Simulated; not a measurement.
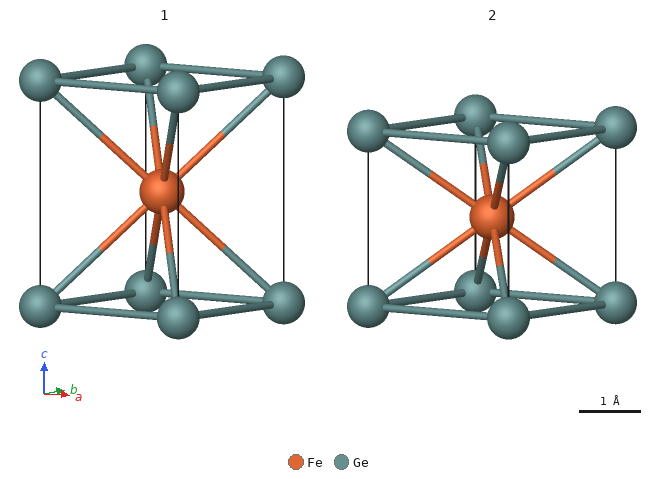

Two geometries of a crystal of FeGe (built on the CuAu (L1_0)_123 type) (coarse preliminary run), drawn at one scale. One is the start of a relaxation, the other its converged end. The picture is a ball-and-stick view of the cell of the calculation, seen from a free direction.

Level of theory: DFT PBE, scalar-relativistic, plane waves, PAW. Settings: plane-wave cutoff 420 eV; k-point mesh 6 × 6 × 6; occupations gaussian; smearing width 0.1 eV; collinear spin; cell and atoms relaxed; force threshold 0.04 eV/Å; at most 70 steps.

Which of the two is the end point?

Answer. Structure 2 is the relaxed one. Case: CuAu (L1_0) type (P4/mmm, No. 123). No atom moves by more than 0.005 Å relative to the cell. The drawn cell changes as follows: a = b 2.851 → 2.898 Å (+1.6 %), c 3.737 → 2.899 Å (−22.4 %); the volume changes by −19.9 %. Among the contacts that change: Fe–Ge 2.749 → 2.510 Å, Ge–Ge 2.851 → 2.898 Å, Fe–Fe 2.851 → 2.898 Å. The space group (tolerance 0.01 Å) goes from P4/mmm (No. 123) to Pm-3m (No. 221). The energy falls by 261 meV per atom in 7 accepted moves (8 points after the start). All forces vanish by symmetry, so only the cell relaxes. Pressure: −7.08 GPa at the start and 0.06 GPa at the end. The SCF was repeated once at an unchanged geometry on a basis and grid sized afresh for the cell, which shifted the energy by 1.0 meV per atom at most. The program noted that the starting moments weren't kept. The run may lie on a higher electronic state than the lowest, so the end point isn't shown to be the ground-state structure.

Time and hardware: the PBE cell relaxation behind this (2 atoms in its input) took 63 s of wall time on one thread of Intel Xeon 6975P-C (Granite Rapids), with a peak memory of 0.44 GiB. The command was `dft run input.yaml --threads 1 --pin off --max-ram 2560MiB --backend cpu --events-out ev --progress --plain --runs-dir out`. The host was shared, so the time is rough. The program was a development build.
